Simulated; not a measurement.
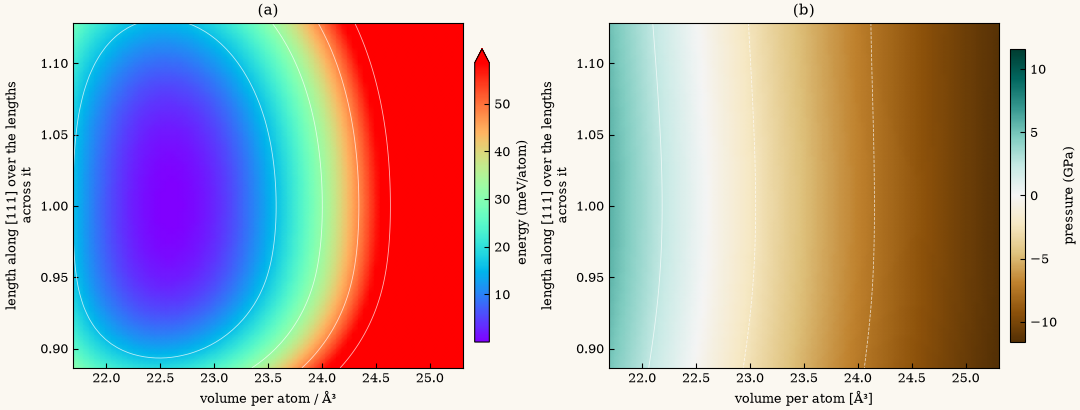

ThS (Fm-3m, No. 225; 2 atoms in the cell). The energy is mapped over volume and the cell's shape. First axis: volume per atom. Second axis: length along [111] over the lengths across it, relative to the cubic cell. Nothing is relaxed (symmetry fixes all fractional coordinates). Grid: 9 × 9 points. Points are written as (first, second). Energies: meV/atom, counted from the lowest grid point. Level of theory: DFT PBEsol, scalar-relativistic, plane waves, PAW. Settings: cutoff 420 eV, k-mesh 16×16×16, gaussian smearing 0.15 eV, no spin polarisation.

Panel (a) is the energy and panel (b) the computed pressure on the same grid.

The picture shows a smooth colour map with a few white contour lines, one colour for all values above the top of the scale. Between grid points the surface is interpolated.

Question: How does the pressure vary over the map, and what is it at the lowest grid point?

Answer: It runs from −11.6 GPa at (25.31 Å³, 0.886) to 5.9 GPa at (21.69 Å³, 1.000). At the lowest grid point, (22.60 Å³, 1.000), it is 0.0 GPa. The pressure is minus the slope of the energy with volume, so it vanishes at the true minimum, which need not be a grid point.

| second ↓, first → | 21.69 | 22.14 | 22.60 | 23.05 | 23.50 | 23.95 | 24.40 | 24.86 | 25.31 |
| --- | --- | --- | --- | --- | --- | --- | --- | --- | --- |
| 1.128 | 5.2 | 2.2 | −0.4 | −2.8 | −4.9 | −6.8 | −8.5 | −10.1 | −11.4 |
| 1.095 | 5.4 | 2.4 | −0.3 | −2.7 | −4.9 | −6.8 | −8.5 | −10.1 | −11.4 |
| 1.062 | 5.7 | 2.6 | −0.1 | −2.6 | −4.8 | −6.7 | −8.5 | −10.1 | −11.4 |
| 1.031 | 5.8 | 2.7 | 0.0 | −2.5 | −4.7 | −6.7 | −8.5 | −10.0 | −11.4 |
| 1.000 | 5.9 | 2.8 | 0.0 | −2.5 | −4.7 | −6.7 | −8.5 | −10.0 | −11.5 |
| 0.970 | 5.8 | 2.7 | 0.0 | −2.5 | −4.7 | −6.7 | −8.5 | −10.0 | −11.4 |
| 0.942 | 5.6 | 2.6 | −0.2 | −2.6 | −4.8 | −6.8 | −8.5 | −10.1 | −11.5 |
| 0.913 | 5.3 | 2.3 | −0.4 | −2.8 | −5.0 | −6.9 | −8.6 | −10.2 | −11.5 |
| 0.886 | 4.9 | 2.0 | −0.7 | −3.1 | −5.2 | −7.1 | −8.8 | −10.3 | −11.6 |

Time and hardware: a run of the calculation behind this (2 atoms in its input) took 8.4 min of wall time on 2 threads of Arm Neoverse V2. Command: `dft run input.yaml --threads 2 --pin off --max-ram 5120MiB --backend cpu --events-out ev --progress --plain --runs-dir out`. The host was shared, so the time is rough. The program was a development build.
